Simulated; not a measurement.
```
In Sb
1.0
     4.64457    0.00000    0.00000
    -2.32228    4.02232    0.00000
     0.00000    0.00000   28.00000
In Sb
1 1
Direct
  0.33333 0.66667 0.51393
  0.66667 0.33333 0.48607
```

All numbers below come from DFT HSE06+D3(BJ), scalar-relativistic, plane waves, PAW.

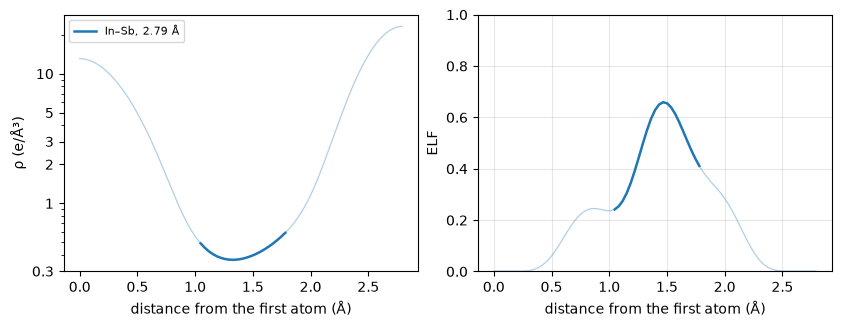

InSb (slab). Valence charge density (pseudo) and ELF along straight lines between neighbouring atoms. Thin, pale parts lie inside the atomic spheres.

Core electrons are frozen (PAW), and the valence fields are smoothed inside the atomic spheres.

> What can be read from the curves?

In–Sb (2.79 Å): ρ at the midpoint is about 0.37 e/Å³; the ELF is about 0.65 at the midpoint.

Timing: the HSE06+D3(BJ) single point behind this (2 atoms in its input) took 22 min (wall time) on one thread of Arm Neoverse V1, with a peak memory of 2.1 GiB. The host was shared with other jobs. The program was a development build.
